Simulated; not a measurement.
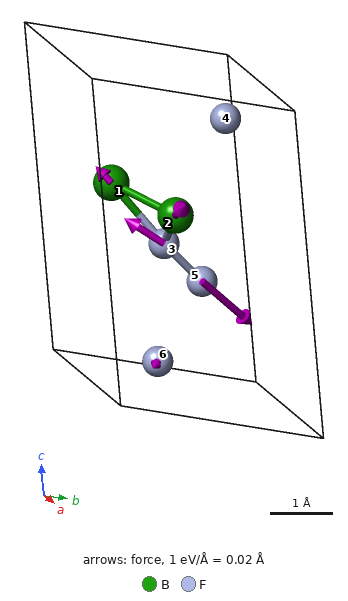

Starting geometry of crystalline BF$_{2}$ (built on the random type) (coarse preliminary run) with the computed forces as purple arrows. A ball-and-stick model of the cell of the calculation, reduced to other axes, seen slightly off an axis. Lengths and directions refer to the drawn axes.

Case: random cell without symmetry.

The calculation used an electronic-structure code, DFT PBE, scalar-relativistic, plane waves, PAW.

The input:
```yaml
crystal:
  lattice:
    - [4.5661717784, 0.0, 0.0]
    - [1.9389999043, 4.9990810283, 0.0]
    - [2.2350126441, -1.1901073791, 3.9183553672]
  atoms:
    - { symbol: B, position: [0.3682913384, 0.6345919473, 0.1665301571] }
    - { symbol: B, position: [0.0425148313, 0.6114366775, 0.3708924177] }
    - { symbol: F, position: [0.2882766691, 0.4836571628, 0.3780703553] }
    - { symbol: F, position: [0.2022371921, 0.91415961, 0.7135834493] }
    - { symbol: F, position: [0.282599038, 0.3864235222, 0.5499394702] }
    - { symbol: F, position: [0.3156148407, 0.1115976738, 0.3036281542] }
basis:
  ecutwfc: 420
kpoints:
  mp_grid: { grid: [6, 4, 4] }
hamiltonian:
  xc: pbe
scf:
  occupations: { method: gaussian, width: 0.1 }
  lower_state_search: "off"
output:
  forces: true
  stress: true
  eigenvalues: true
relax:
  adjacent_minimum: "off"
  f_tol: 0.04
  max_steps: 70
  cell: { stress_tol: 0.4 }
```

Run as
```bash
dft run input.yaml --threads 1 --pin off --max-ram 2560MiB --backend cpu --events-out ev --progress --plain --runs-dir out
```

Q: What follows when this structure is relaxed?

A: It isn't relaxed: the largest force vector, on F5, is 64.64 eV/Å. The final displacements follow the starting forces only in part (cosine between the two patterns 0.42). The energy falls by 42.202 eV per cell of the calculation in 33 accepted moves (37 points after the start). The largest force component goes from 46 to 0.0068 eV/Å. The pressure goes from 72.31 to 0.12 GPa. The line search rejected the trial step at point 21 of the run, counted from 0. The SCF was repeated 3 times at an unchanged geometry on a basis and grid sized afresh for the cell, which shifted the energy by 51.2 meV per cell of the calculation at most. F5 moves most relative to the cell: 2.51 Å roughly along [1 3 1]. By element the largest moves are F 2.51 Å, B 0.97 Å. The drawn cell changes as follows: a 4.566 → 4.820 Å (+5.6 %), b 4.665 → 4.888 Å (+4.8 %), c 5.362 → 6.090 Å (+13.6 %), α 93.7° → 93.0°, β 111.2° → 119.7°, γ 118.6° → 118.8°; the volume changes by +12.8 %. Near-neighbour distances that change, for instance: F3–F5 0.979 → 3.281 Å, B2–F5 1.846 → 4.099 Å, B2–F5 (another image) 3.428 → 1.333 Å, B1–F3 1.317 → 2.671 Å. New bonds form: B1–F4 (2.48 → 1.33 Å), B1–F6 (2.49 → 1.33 Å), B2–F5 (3.43 → 1.33 Å). Bonds break: B1–F3 (1.32 → 2.67 Å), F3–F5 (0.98 → 3.28 Å). Among the angles between lasting bonds that change: B1–B2–F3 62.6° → 121.7°. The space group stays P1 (No. 1).

Timing: the PBE cell relaxation behind this (6 atoms in its input) took 7.9 min of wall time on one thread of Arm Neoverse V1, with a peak memory of 0.41 GiB. The host was shared, and the program was a development build.
